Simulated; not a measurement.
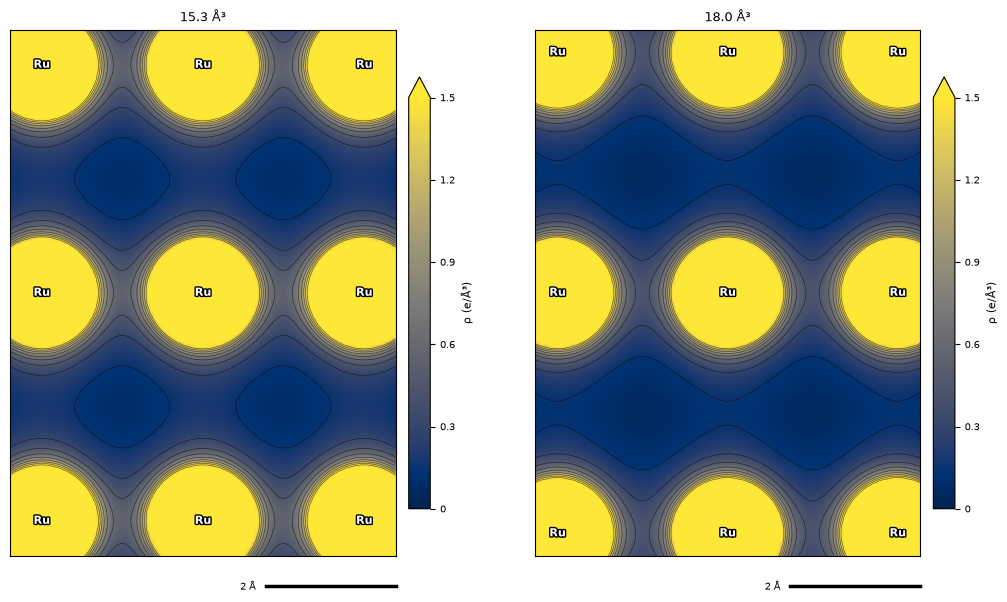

Ru. The valence pseudo-density of cells scaled evenly to different volumes (given per atom above each panel), on the (110) plane of each (indices in the axes of the cell below), at one length scale and on one colour scale.

A generated structure, not necessarily the stable one; computed without spin polarisation.

The calculation used an electronic-structure code, DFT, BLYP, plane waves (420 eV) with PAW, scalar-relativistic.

Core electrons are frozen (PAW), and the valence fields are smoothed inside the atomic spheres.

The largest cell:

```yaml
crystal:
  lattice:
    - [2.62035, 0.00000, 0.00000]
    - [0.00000, 2.62035, 0.00000]
    - [0.00000, 0.00000, 2.62035]
  atoms:
    - { symbol: Ru, position: [0.00000, 0.00000, 0.00000] }
```

| volume (Å³/atom) | Ru–Ru contact in the plane (Å) | ρ at its midpoint (e/Å³) | pressure (GPa) | 
| --- | --- | --- | --- |
| 15.33 | 2.484 | 0.542 | 19.4 | 
| 15.99 | 2.519 | ? | ? | 
| 17.99 | 2.620 | 0.416 | −11.9 | 

**What values belong in the row with question marks?**

Over the known rows ln ρ falls by 1.95 per Å of Ru–Ru distance (the line through the two), which gives 0.506 e/Å³ at 2.519 Å; the calculation gives 0.509 e/Å³. For the pressure, a straight line in volume between the neighbouring rows gives 11.6 GPa; the calculation gives 8.7, lower because pressure rises ever faster on compression.

Timing: 3 timed runs behind this (BLYP equation of state) took 0.98 to 1.5 s of wall time each, on 2 threads (processor not recorded). The program was a development build.
